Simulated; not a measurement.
# TaSe2: what a guessed cell relaxes into

Where does this trial cell of TaSe2 go when cell and atoms are let free?

Program: an electronic-structure code. Level of theory: DFT PBE, scalar-relativistic, plane waves, PAW. These are calculated values, not measurements.

1 further run of the same task is left out (it didn't finish).

### Step 1. The system as given

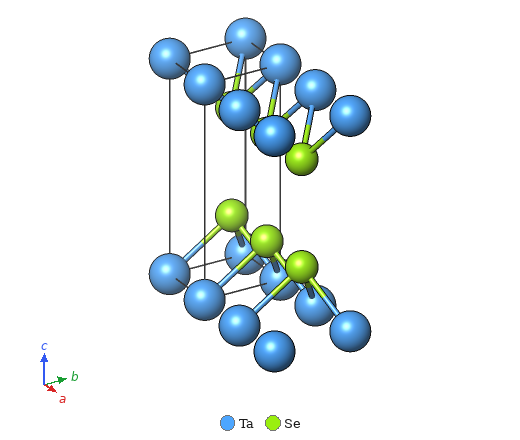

The starting structure, seen slightly off an axis (tantalum blue, selenium green). 3×1×1 cells are drawn. Atoms on the faces are drawn again on the opposite ones.

Structure file:

```cif
data_structure
_symmetry_space_group_name_H-M 'P 1'
_symmetry_Int_Tables_number 1
_cell_length_a 3.5707
_cell_length_b 3.5707
_cell_length_c 6.9985
_cell_angle_alpha 90.000
_cell_angle_beta 90.000
_cell_angle_gamma 120.000
_cell_volume 77.27
loop_
_atom_site_label
_atom_site_type_symbol
_atom_site_fract_x
_atom_site_fract_y
_atom_site_fract_z
_atom_site_occupancy
Ta1 Ta 0.00000 0.00000 0.00000 1
Se1 Se 0.33333 0.66667 0.25000 1
Se2 Se 0.33333 0.66667 0.75000 1
```

The cell is invented: ordered vacancies on the cation sites of tungsten carbide (P-6m2, No. 187). Lengths come from tabulated atomic sizes and are only a guess.

### Step 2. The guess as it stands, on a coarse mesh

File input.yaml:

```yaml
crystal:
  lattice:
    - [3.57067371, 0.0, 0.0]
    - [-1.78533686, 3.09229414, 0.0]
    - [0.0, 0.0, 6.99852048]
  atoms:
    - { symbol: Ta, position: [0.0, 0.0, 0.0] }
    - { symbol: Se, position: [0.33333333, 0.66666667, 0.25] }
    - { symbol: Se, position: [0.33333333, 0.66666667, 0.75] }
basis:
  ecutwfc: 420
kpoints:
  mp_grid: { grid: [6, 6, 4] }
hamiltonian:
  xc: pbe
scf:
  occupations: { method: gaussian, width: 0.1 }
  lower_state_search: "off"
output:
  forces: true
  stress: true
  eigenvalues: true
```

Launch:

```bash
dft run input.yaml --threads 1 --pin off --max-ram 2048MiB --backend cpu --events-out ev --progress --plain --runs-dir out
```

Output (excerpt; [...] marks lines left out):

```text
Warning: RAYON_NUM_THREADS=1 ignored (pool sized by the plan → 1); use --threads N
[...]
Pseudopotentials: kind: paw
Pseudopotential: Ta, paw, valence charge 13, recommended cutoff 420 eV (normal), Ta.paw
Pseudopotential: Se, paw, valence charge 16, recommended cutoff 420 eV (normal), Se.paw
Functional definition: PBE
[...]
Crystal: 3 atoms, lattice volume = 77.275 Å³
Basis set: ecut = 420 eV, 1505 PW (Γ), exchange–correlation on 48×48×96 points (8 copies of the dense FFT grid, shifted against one another)
Bands: 27, of which v1, the nominal top of the filled ones, is band 23 counted from 1 (22 counted from 0)
Symmetry: 12 space group operations
Space group: P-6m2 (ITA 187), of the structure as read, at distance tolerance 4.3e-5 Å
k-points: 21 of 144 (time reversal used)
[...]
SCF iter   1: F=—  HF=-20872.612696 eV  |F-HF|=—  |Δ(HF+E_count)|=         —  Δρ=3.59e-3  dr2=1.37e-2  ethr=1.77e-3  ⟨swp⟩=5.6  Hψ=2315  notcnv=0
[...]
SCF iter   7: F=-20872.619699 eV  HF=-20872.619699 eV  |F-HF|=9.53e-9  |Δ(HF+E_count)|=   4.19e-8  Δρ=4.25e-6  dr2=1.14e-8  ethr=2.22e-10  ⟨swp⟩=6.0  Hψ=2239  notcnv=0
[...]
SCF converged after 7 iterations
Free energy (F): -20872.619699 eV
[...]
E sigma→0 (E₀):  -20872.610108 eV
Entropy (-TS):   -0.019182 eV (-6.394 meV/atom)
Fermi energy:    8.875368 eV
[...]
--- Forces (eV/Å), atoms counted from 1 ---
  atom   1  Ta    -0.00000000    -0.00000000     0.00000000
  atom   2  Se     0.00000000    -0.00000000    -1.46106497
  atom   3  Se     0.00000000    -0.00000000     1.46106497
[...]
--- Stress (GPa, compression-positive) ---
       -7.609728       0.000000       0.000000
        0.000000      -7.609728       0.000000
        0.000000       0.000000      -8.209811
  P = ⅓ Tr σ = -7.8098 GPa (-78.098 kbar)
--- Band table (eV; the first three rows and the last of 21) ---
  k-point 0: bands = ["-59.6274", "-38.3435", "-38.3435", "-38.3433", "-38.3433", "-38.3308", "-38.3308", "-38.3303", "-38.3303", "-38.3254", "-38.3235", "-26.0255", "-26.0109", "-26.0109", "-4.7976", "-3.6958", "3.3058", "7.0882", "7.0882", "8.0180", "8.0180", "8.2894", "9.0811", [...]
[...]
```

Wall time 3.8 s (1 thread of Arm Neoverse V1, shared host); peak memory 0.31 GiB.

From the probe: pressure -7.8 GPa, largest force 1.46 eV/Å, gap on this mesh none (metal). A cheap, loose relaxation comes first.

### Step 3. Spin check on a coarse mesh

Edit input.yaml of step 2 so:

```diff
@@ -6,3 +6,3 @@
   atoms:
-    - { symbol: Ta, position: [0.0, 0.0, 0.0] }
+    - { symbol: Ta, position: [0.0, 0.0, 0.0], spin: 1.0 }
     - { symbol: Se, position: [0.33333333, 0.66666667, 0.25] }
@@ -22 +22,4 @@
   eigenvalues: true
+  populations: true
+magnetization:
+  spin_polarized: true
```

Launch:

```bash
dft run input.yaml --threads 1 --pin off --max-ram 2048MiB --backend cpu --events-out ev --progress --plain --runs-dir out
```

Output (excerpt; [...] marks lines left out):

```text
[...]
SCF converged after 17 iterations
Magnetization: 0.5071 μB (22.7536 up, 22.2464 down)
Absolute magnetization: 0.5297 μB (∫|ρ↑−ρ↓|, with the PAW one-centre terms)
Spin contamination: 0.0028 ħ² per cell (⟨S²⟩ above its minimum at these occupations)
Per-site moments (μB) at R_I (Å): [(0.27599701366161783, 1.115361337818169), (0.007689555263915045, 1.115361337818169), (0.00768955526391501, 1.115361337818169)]
Free energy (F): -20872.626253 eV
[...]
E sigma→0 (E₀):  -20872.622221 eV
Entropy (-TS):   -0.008063 eV (-2.688 meV/atom)
Fermi energy:    8.862262 eV
[...]
--- Forces (eV/Å), atoms counted from 1 ---
  atom   1  Ta    -0.00000000    -0.00000000     0.00000000
  atom   2  Se     0.00000000    -0.00000000    -1.46425301
  atom   3  Se     0.00000000    -0.00000000     1.46425301
[...]
--- Stress (GPa, compression-positive) ---
       -7.435084       0.000000       0.000000
        0.000000      -7.435084       0.000000
        0.000000       0.000000      -8.185399
  P = ⅓ Tr σ = -7.6852 GPa (-76.852 kbar)
--- Band table (eV; the first three rows and the last of 42) ---
[...]
--- Löwdin populations: 3 sites ---
  site symbol       q [e]    m [muB]
     0     Ta     12.3803     0.4841
     1     Se     16.2159     0.0036
     2     Se     16.2159     0.0036
  spilling = 0.004174 (of n_electrons = 45.000000)
```

It took 18 s on 1 thread of Arm Neoverse V1, shared host; peak memory 0.35 GiB.

Per atom:

```csv
atom,moment in the atom's sphere (μB),Löwdin electrons
Ta1,0.28,12.38
Se2,0.01,16.22
Se3,0.01,16.22
```

The Löwdin counts miss 0.19 of the 45 electrons, which the atomic orbitals do not span, so they are no charges.

The same cell is solved with trial moments on Ta. The largest site moment that stays is 0.28 μB and the cell's total 0.51 μB. The workflow keeps spin only above 0.25 μB on a site, so spin is kept from here on.

### Step 4. A loose first relaxation

Edit input.yaml of step 3 so:

```diff
@@ -25 +25,6 @@
   spin_polarized: true
+relax:
+  adjacent_minimum: "off"
+  f_tol: 0.04
+  max_steps: 70
+  cell: { stress_tol: 0.4 }
```

Launch:

```bash
dft run input.yaml --threads 1 --pin off --max-ram 2048MiB --backend cpu --events-out ev --progress --plain --runs-dir out
```

Output:

```text
Warning: RAYON_NUM_THREADS=1 ignored (pool sized by the plan → 1); use --threads N
Engine: dft, aarch64-unknown-linux-gnu
Pseudopotentials: kind: paw
Pseudopotential: Ta, paw, valence charge 13, recommended cutoff 420 eV (normal), Ta.paw
Pseudopotential: Se, paw, valence charge 16, recommended cutoff 420 eV (normal), Se.paw
Functional definition: PBE
  parameter kappa = 0.804
  parameter beta = 0.06672455060314922
  exchange = pbe_x(kappa = kappa, mu = beta*pi^2/3)
  correlation = pbe_c(beta = beta)
Crystal: 3 atoms, lattice volume = 77.275 Å³
Basis set: ecut = 420 eV, 1505 PW (Γ), exchange–correlation on 48×48×96 points (8 copies of the dense FFT grid, shifted against one another)
Bands: 28, of which v1, the nominal top of the filled ones, is band 23 counted from 1 (22 counted from 0)
Symmetry: 12 space group operations
Space group: P-6m2 (ITA 187), of the structure as read, at distance tolerance 4.3e-5 Å
Magnetic group: BNS 187.209 (UNI 1439), of the structure as read, at distance tolerance 4.3e-5 Å
k-points: 21 of 144 (time reversal used)
Non-local potential: Ta, projectors of the file, l = 0: 3, l = 1: 2, l = 2: 2, l = 3: 1
Non-local potential: Se, projectors of the file, l = 0: 2, l = 1: 2, l = 2: 3, l = 3: 1
PAW form: soft (Blöchl's): semilocal exchange-correlation on the pseudo side does not see the compensation charge
PAW one-centre angular grid: Ta, 590 points (default); XC on 64 Gauss nodes
PAW one-centre angular grid: Se, 590 points (default); XC on 64 Gauss nodes
Initial density: superposition of atomic densities (chi_scale 0.1, normalization cell, long waves kept (reshape's long-wave potential 0.14 eV rms))
Starting moments: Σ|m| = 1 μB on 1 of 3 sites
Initial wavefunctions: pseudopotential atomic-orbital guess
Functional: x = pbe(κ = 0.804, μ = 0.2195149727645171), c = pbe(β = 0.06672455060314922)
SCF iter   1: F=—  HF=-20874.265075 eV  |F-HF|=—  |Δ(HF+E_count)|=         —  Δρ=4.05e-2 (↑2.56e-2 ↓4.05e-2)  dr2=1.22e1  dr2_m=2.07e-1  M=0.398 μB ∫|m|=0.449 μB  β_m=0.30  ethr=3.10e-3  ⟨swp⟩=6.1  Hψ=4963  notcnv=0
preconditioner: auto → Kerker (q_TF=auto, 2.493 Å⁻¹)  [metal: Δε(μ)=0.052 eV  Ē_g=7.805 eV  σ=0.100 eV  W_gap=0.28  n_scr=22 (ndim 8)  ℏωp=17.4 eV  f_vac=0.100  D(μ)=2.34/eV (n_scr^D=22)]
spin=Collinear: Kerker preconditioning applied to the charge; magnetization (m = ρ↑ − ρ↓) channel mixes plain (no charge-response kernel on spin).
SCF iter   2: F=—  HF=-20873.366559 eV  |F-HF|=—  |Δ(HF+E_count)|=   8.99e-1  Δρ=2.42e-2 (↑1.81e-2 ↓2.42e-2)  dr2=4.35e0  dr2_m=1.04e-1  M=0.451 μB ∫|m|=0.475 μB  β_m=0.30  ethr=3.10e-3  ⟨swp⟩=2.0  Hψ=1693  notcnv=0  defer=42
SCF iter   3: F=—  HF=-20872.855877 eV  |F-HF|=—  |Δ(HF+E_count)|=   5.11e-1  Δρ=1.41e-2 (↑1.41e-2 ↓1.25e-2)  dr2=9.01e-1  dr2_m=5.63e-2  M=0.443 μB ∫|m|=0.470 μB  β_m=0.30  ethr=3.10e-3  ⟨swp⟩=2.0  Hψ=1592  notcnv=0  defer=42
SCF iter   4: F=—  HF=-20872.637993 eV  |F-HF|=—  |Δ(HF+E_count)|=   2.18e-1  Δρ=9.20e-3 (↑9.20e-3 ↓6.31e-3)  dr2=1.44e-1  dr2_m=2.85e-2  M=0.449 μB ∫|m|=0.475 μB  β_m=0.30  ethr=2.00e-3  ⟨swp⟩=2.0  Hψ=1781  notcnv=0  defer=42
SCF iter   5: F=—  HF=-20872.624689 eV  |F-HF|=—  |Δ(HF+E_count)|=   1.33e-2  Δρ=5.80e-3 (↑5.80e-3 ↓5.26e-3)  dr2=6.80e-2  dr2_m=1.43e-2  M=0.452 μB ∫|m|=0.477 μB  β_m=0.30  ethr=3.21e-4  ⟨swp⟩=1.3  Hψ=1253  notcnv=0  defer=43
SCF iter   6: F=—  HF=-20872.631673 eV  |F-HF|=—  |Δ(HF+E_count)|=   6.98e-3  Δρ=5.70e-3 (↑3.15e-3 ↓5.70e-3)  dr2=9.15e-2  dr2_m=7.12e-3  M=0.450 μB ∫|m|=0.474 μB  β_m=0.30  ethr=1.51e-4  ⟨swp⟩=2.0  Hψ=2220  notcnv=0  defer=43
Mixer restart at iter 6: flushing history
spin-set hold released at iteration 6 (site moments contracting): the magnetisation degrees of freedom join the quasi-Newton model from the next iteration; the mixer history was flushed
SCF iter   7: F=—  HF=-20872.623429 eV  |F-HF|=—  |Δ(HF+E_count)|=   8.24e-3  Δρ=3.74e-3 (↑2.17e-3 ↓3.74e-3)  dr2=3.54e-2  dr2_m=3.75e-3  M=0.455 μB ∫|m|=0.478 μB  β_m=0.54  ethr=1.51e-4  ⟨swp⟩=1.0  Hψ=1133  notcnv=0  defer=43
SCF iter   8: F=—  HF=-20872.623403 eV  |F-HF|=—  |Δ(HF+E_count)|=   2.63e-5  Δρ=7.05e-4 (↑7.05e-4 ↓6.01e-4)  dr2=1.67e-3  dr2_m=1.59e-4  M=0.470 μB ∫|m|=0.490 μB  β_m=0.77  ethr=7.88e-5  ⟨swp⟩=2.4  Hψ=1776  notcnv=0  defer=43
SCF iter   9: F=—  HF=-20872.625505 eV  |F-HF|=—  |Δ(HF+E_count)|=   2.10e-3  Δρ=2.86e-4 (↑2.86e-4 ↓2.52e-4)  dr2=5.98e-4  dr2_m=1.96e-5  M=0.485 μB ∫|m|=0.505 μB  β_m=0.88  ethr=3.72e-6  ⟨swp⟩=2.0  Hψ=1519  notcnv=0  defer=43
SCF iter  10: F=—  HF=-20872.626195 eV  |F-HF|=—  |Δ(HF+E_count)|=   6.90e-4  Δρ=1.58e-4 (↑1.24e-4 ↓1.58e-4)  dr2=1.31e-4  dr2_m=6.47e-6  M=0.499 μB ∫|m|=0.519 μB  β_m=0.90  ethr=1.33e-6  ⟨swp⟩=2.2  Hψ=1577  notcnv=0  defer=43
SCF iter  11: F=—  HF=-20872.626261 eV  |F-HF|=—  |Δ(HF+E_count)|=   6.64e-5  Δρ=1.01e-4 (↑1.01e-4 ↓3.89e-5)  dr2=6.24e-5  dr2_m=1.18e-6  M=0.506 μB ∫|m|=0.527 μB  β_m=0.80  ethr=2.91e-7  ⟨swp⟩=2.0  Hψ=2036  notcnv=0  defer=43
SCF iter  12: F=—  HF=-20872.626249 eV  |F-HF|=—  |Δ(HF+E_count)|=   1.17e-5  Δρ=3.01e-5 (↑3.01e-5 ↓2.78e-5)  dr2=4.98e-6  dr2_m=2.45e-7  M=0.508 μB ∫|m|=0.529 μB  β_m=0.90  ethr=1.39e-7  ⟨swp⟩=3.0  Hψ=2136  notcnv=0  defer=44
iter 13 did not close the SCF: its close was put off for a magnetic moment that had not settled (scf_convergence_deferred on its scf_iter line)
SCF iter  13: F=-20872.626253 eV  HF=-20872.626252 eV  |F-HF|=1.42e-7  |Δ(HF+E_count)|=   3.05e-6  Δρ=6.36e-6 (↑6.36e-6 ↓5.54e-6)  dr2=8.80e-8  dr2_m=1.18e-8  M=0.507 μB ∫|m|=0.530 μB  β_m=0.95  ethr=2.22e-10  ⟨swp⟩=9.5  Hψ=5921  notcnv=0
iter 14 did not close the SCF: its close was put off for a magnetic moment that had not settled (scf_convergence_deferred on its scf_iter line)
SCF iter  14: F=-20872.626253 eV  HF=-20872.626253 eV  |F-HF|=1.59e-9  |Δ(HF+E_count)|=   2.15e-7  Δρ=3.05e-6 (↑2.14e-6 ↓3.05e-6)  dr2=1.78e-8  dr2_m=3.18e-9  M=0.507 μB ∫|m|=0.529 μB  β_m=0.98  ethr=1.96e-10  ⟨swp⟩=3.5  Hψ=4726  notcnv=0
iter 15 did not close the SCF: its close was put off for a magnetic moment that had not settled (scf_convergence_deferred on its scf_iter line)
SCF iter  15: F=-20872.626253 eV  HF=-20872.626253 eV  |F-HF|=9.86e-10  |Δ(HF+E_count)|=   1.53e-8  Δρ=1.00e-6 (↑8.90e-7 ↓1.00e-6)  dr2=9.71e-10  dr2_m=5.18e-10  M=0.507 μB ∫|m|=0.529 μB  β_m=0.99  ethr=3.97e-11  ⟨swp⟩=2.1  Hψ=3616  notcnv=0
iter 16 did not close the SCF: its close was put off for a magnetic moment that had not settled (scf_convergence_deferred on its scf_iter line)
SCF iter  16: F=-20872.626253 eV  HF=-20872.626253 eV  |F-HF|=2.98e-10  |Δ(HF+E_count)|=   2.26e-9  Δρ=5.65e-7 (↑4.07e-7 ↓5.65e-7)  dr2=2.51e-10  dr2_m=1.48e-10  M=0.507 μB ∫|m|=0.529 μB  β_m=0.99  ethr=2.16e-12  ⟨swp⟩=1.2  Hψ=3357  notcnv=0
SCF iter  17: F=-20872.626253 eV  HF=-20872.626253 eV  |F-HF|=8.73e-11  |Δ(HF+E_count)|=  9.60e-10  Δρ=1.90e-7 (↑1.90e-7 ↓1.86e-7)  dr2=1.71e-11  dr2_m=2.10e-11  M=0.507 μB ∫|m|=0.529 μB  ethr=1.00e-12  ⟨swp⟩=1.1  Hψ=2980  notcnv=0
SCF 1 converged in 17 iterations: F = -20872.626253 eV  dr2 = 1.71e-11
relax step   1: F+E_penalty+E_count = -20872.62625271 eV  Δ(F+E_penalty+E_count) = +0.000e0 eV  max|allowed force component| = 1.464e0 eV/Å  Δτ_max = 0.0000 Å  P = -7.685 GPa  Ω = 77.275 Å³  (17 SCF iters, dr2 threshold 1.00e-7 eV, accepted)
[... from here on, the SCF cycles and remarks between the steps are left out ...]
relax step   2: F+E_penalty+E_count = -20872.56302366 eV  Δ(F+E_penalty+E_count) = +6.323e-2 eV  max|allowed force component| = 2.312e0 eV/Å  Δτ_max = 0.1923 Å  P = +9.187 GPa  Ω = 72.680 Å³  energy of the carried Pulay correction = +5.831e-4 eV  (10 SCF iters, dr2 threshold 3.00e-7 eV, rejected (line search))
relax step   3: F+E_penalty+E_count = -20872.84184927 eV  Δ(F+E_penalty+E_count) = -2.156e-1 eV  max|allowed force component| = 4.055e-1 eV/Å  Δτ_max = 0.0609 Å  P = -1.430 GPa  Ω = 73.888 Å³  energy of the carried Pulay correction = +4.264e-4 eV  (12 SCF iters, accepted)
relax step   4: F+E_penalty+E_count = -20872.86597171 eV  Δ(F+E_penalty+E_count) = -2.412e-2 eV  max|allowed force component| = 1.078e-1 eV/Å  Δτ_max = 0.0687 Å  P = +0.611 GPa  Ω = 75.294 Å³  energy of the carried Pulay correction = +2.471e-4 eV  (9 SCF iters, dr2 threshold 3.00e-7 eV, accepted)
relax step   5: F+E_penalty+E_count = -20872.87249252 eV  Δ(F+E_penalty+E_count) = -6.521e-3 eV  max|allowed force component| = 2.694e-2 eV/Å  Δτ_max = 0.0253 Å  P = +0.452 GPa  Ω = 76.520 Å³  energy of the carried Pulay correction = +9.342e-5 eV  (10 SCF iters, dr2 threshold 3.00e-7 eV, accepted)
relax step   6: F+E_penalty+E_count = -20872.87565966 eV  Δ(F+E_penalty+E_count) = -3.167e-3 eV  max|allowed force component| = 1.942e-2 eV/Å  Δτ_max = 0.0393 Å  P = +0.002 GPa  Ω = 78.801 Å³  energy of the carried Pulay correction = -1.861e-4 eV  (10 SCF iters, dr2 threshold 3.00e-7 eV, accepted)
relax step   7: F+E_penalty+E_count = -20872.87625265 eV  Δ(F+E_penalty+E_count) = -5.930e-4 eV  max|allowed force component| = 1.920e-2 eV/Å  Δτ_max = 0.0000 Å  P = +0.009 GPa  Ω = 78.801 Å³  stress off target by 3.12e-1 GPa  SCF on the basis re-selected at this cell (its energy is not comparable with the rows above)  (8 SCF iters)
basis re-selected at this cell: Δ(F+E_penalty+E_count) = -5.930e-4 eV, ΔP = +0.007 GPa vs the last step (what re-selecting the basis moved, of the pressure what is left beyond the Pulay correction that the steps carried, after the strain that the cell walked since its last selection, with what the two solves' SCF thresholds leave and, on support functions, any second-order correction that the steps lacked; it is no measure of the basis error at this ecutwfc). The dense FFT grid was sized anew with the basis: this SCF ran on 24×24×54 points, the steps before it on 24×24×48, so part of this shift can come from that change (see relax.cell in the input reference). This SCF's stress stands 3.12e-1 GPa from its target on what of the cell is left free (relax.cell.stress_tol is 4.00e-1 GPa) and its largest allowed force component is 1.92e-2 eV/Å (relax.f_tol is 4.00e-2 eV/Å): within both
SCF converged after 8 iterations
Magnetization: 0.4340 μB (22.7170 up, 22.2830 down)
Absolute magnetization: 0.4442 μB (∫|ρ↑−ρ↓|, with the PAW one-centre terms)
Spin contamination: 0.0015 ħ² per cell (⟨S²⟩ above its minimum at these occupations)
Per-site moments (μB) at R_I (Å): [(0.21465268147978395, 1.0777732629185255), (0.01422347676733572, 1.0777732629185255), (0.014223476767335779, 1.0777732629185257)]
Free energy (F): -20872.876253 eV
Harris-Foulkes:  -20872.876253 eV  (|F-HF|=5.03e-9)
Internal energy: -20872.868266 eV  (E = F + TS)
E sigma→0 (E₀):  -20872.872259 eV
Entropy (-TS):   -0.007987 eV (-2.662 meV/atom)
Fermi energy:    8.484473 eV
--- Per-component energies (eV) ---
  E_band       = -991.795373
  E_kinetic    = 602.537188
  E_local      = -7173.428116  (includes V_loc(G=0)·N_el)
  E_nonlocal   = -1177.549268
  E_hartree    = 3416.030943
  E_xc         = -427.091512
  E_vxc        = -400.652632  (∫ρ·V_xc dr)
  E_paw        = -12218.927389  (= ΣΔE_a)
  E_vpaw       = 325.234927  (= ΣTr[D̂ρ^β])
  E_aug_tail   = -0.001023  (compensation charges beyond the density's cutoff)
  E_ewald      = -3894.439089
  E_smearing   = -0.007987  (= −TS)
  E_closure    = 0.000000  (closes the sum)
  Σ components = -20872.876253   (vs F -20872.876253, Δ=0.00e0)
--- Forces (eV/Å), atoms counted from 1 ---
  atom   1  Ta    -0.00000000    -0.00000000     0.00000000
  atom   2  Se     0.00000000     0.00000000     0.01919986
  atom   3  Se     0.00000000     0.00000000    -0.01919986
  max |Σ_I F_I| component: 9.25e-18 eV/Å
--- Stress (GPa, compression-positive) ---
       -0.142404       0.000000      -0.000000
        0.000000      -0.142404       0.000000
       -0.000000       0.000000       0.311954
  P = ⅓ Tr σ = 0.0090 GPa (0.090 kbar)
--- Band table (eV; the first three rows and the last of 42) ---
  k-point 0 ↑: bands = ["-59.7485", "-38.6909", "-38.6909", "-38.6905", "-38.6905", "-38.6674", "-38.6674", "-38.6665", "-38.6665", "-38.6572", "-38.6551", "-26.2432", "-26.1998", "-26.1998", "-5.5597", "-4.3200", "2.8437", "6.4058", "6.4058", "7.3888", "7.5068", "7.5068", "8.8191", "11.5767", "11.5767", "11.6175", "11.6175", "12.3059"]
[... 3 lines left out ...]
--- Relaxed structure (6 steps of the walk, 5 accepted, 1 SCFs on fresh bases) ---
  F+E_penalty+E_count = -20872.87625265 eV   max|allowed force component| = 1.920e-2 eV/Å   (the final SCF, on the basis selected at the relaxed cell)
  cell:  # Å, volume = 78.8012 Å³
    - [3.478145093005375, 2.8119455397974135e-9, 0.0]
    - [-1.7390725489379038, 3.012162007184871, 0.0]
    - [0.0, 0.0, 7.521541112520737]
  atoms:
    - { symbol: Ta, position: [3.7007434429898756e-17, 3.289549685743082e-17, 3.3049337231284957e-19] }
    - { symbol: Se, position: [0.3333333333333335, 0.6666666666666669, 0.22223748030134136] }
    - { symbol: Se, position: [0.3333333333333335, 0.6666666666666669, 0.7777625196986585] }
--- Löwdin populations: 3 sites ---
  site symbol       q [e]    m [muB]
     0     Ta     12.4512     0.3963
     1     Se     16.1783     0.0127
     2     Se     16.1783     0.0127
  spilling = 0.004273 (of n_electrons = 45.000000)
```

Wall time 93 s (1 thread of Arm Neoverse V1, shared host); peak memory 0.36 GiB.

The steps of the relaxation:

```
step  E - E(step 1) (eV/cell)  largest force component (eV/Å)  pressure (GPa)  volume (Å³)
   1                   0.0000                          1.4643           -7.69        77.27
   2                   0.0632                          2.3121            9.19        72.68
   3                  -0.2156                          0.4055           -1.43        73.89
   4                  -0.2397                          0.1078            0.61        75.29
   5                  -0.2462                          0.0269            0.45        76.52
   6                  -0.2494                          0.0194            0.00        78.80
   7                  -0.2500                          0.0192            0.01        78.80
```

Step 1 is the start. Step 7 repeats the geometry before it on a plane-wave basis chosen anew for that cell, so its energy need not be comparable with the rows above. Step 2 was tried and not accepted.

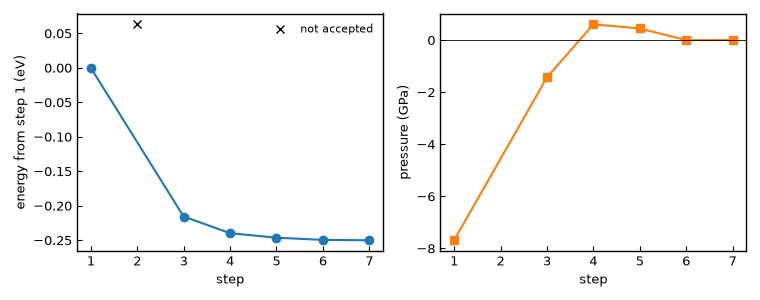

Energy and pressure along the relaxation.

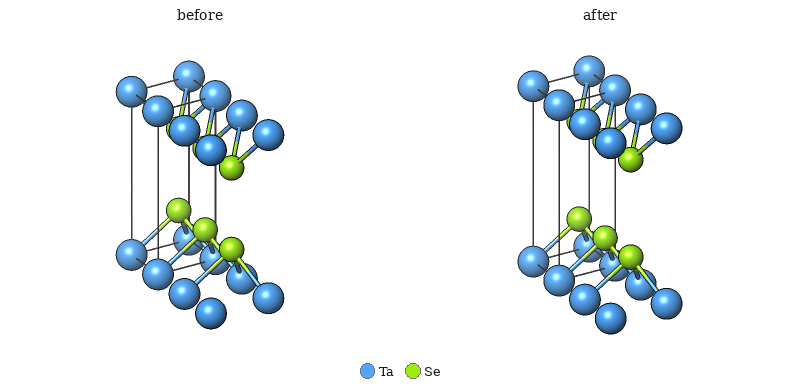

Before and after, at one scale.

|  | before | after | change |
| --- | --- | --- | --- |
| a (Å) | 3.571 | 3.478 | -2.6 % |
| b (Å) | 3.571 | 3.478 | -2.6 % |
| c (Å) | 6.999 | 7.522 | +7.5 % |
| volume (Å³/atom) | 25.76 | 26.27 | +2.0 % |
| shortest distance (Å) | 2.704 | 2.613 | -3.4 % |
| space group (0.01 Å) | P-6m2 | P-6m2 | same |

The run keeps the 12 symmetry operations of the start, so it could not have lowered the symmetry.

Site by site:

```csv
atom,moment in the atom's sphere (μB),Löwdin electrons
Ta1,0.21,12.45
Se2,0.01,16.18
Se3,0.01,16.18
```

The Löwdin counts miss 0.19 of the 45 electrons, which the atomic orbitals do not span, so they are no charges.

[end of part 1 of 2]
